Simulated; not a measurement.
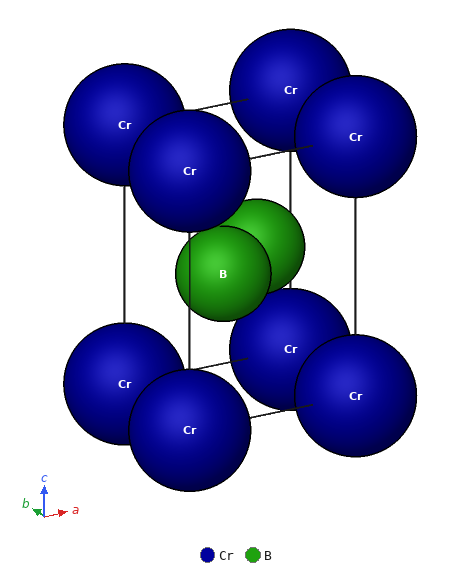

The image is a spheres-only drawing of a crystal, viewed slightly off an axis. Thin lines show the simulation cell, with boundary atoms drawn in all their periodic places.

```xyz
3
Lattice="1.4796 2.5627 0.0000 -1.4796 2.5627 0.0000 0.0000 0.0000 3.2911" Properties=species:S:1:pos:R:3 pbc="T T T"
Cr    0.0000    0.0000    0.0000
B    -0.0001    1.7086    1.6456
B    -0.0001    3.4169    1.6456
```

Level of theory and settings: DFT, PAW plane waves, PBEsol, spin-orbit, E_cut = 420 eV, k-grid 7×7×6, Fermi-Dirac smearing of 0.035 eV, spinor wavefunctions. The state is ferromagnetic. The pressure of the cell is -18 GPa.

**What net charge does each kind of atom have (Bader)?**

Cr +1.02 e; B -0.51 e.

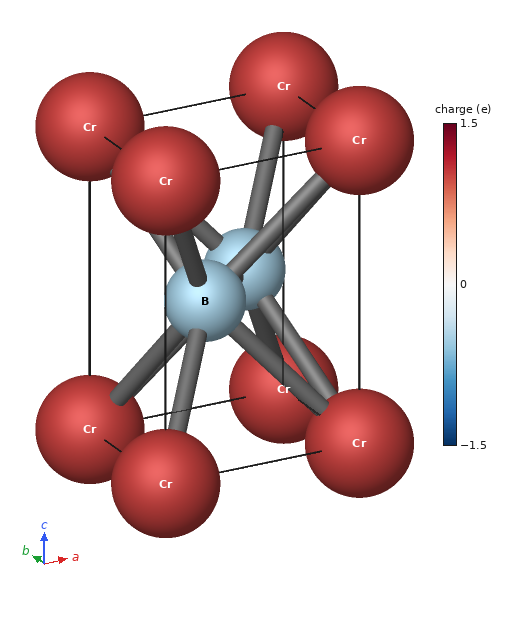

The atoms coloured by those charges.

Note that this is a generated cell, made by putting these elements into a known structure type (the compound may or may not exist in this form), and that it hasn't been relaxed. An electronic-structure calculation with the program was run on it.

At this level of theory the cell isn't at rest (stretched, at -18 GPa), so its distances can differ from those at equilibrium, the more so the softer the solid, and its magnetic state may change on relaxation.

Time and hardware: the run behind this (3 atoms in its input) took 38 s of wall time on 2 threads (processor not recorded). The program was a development build.
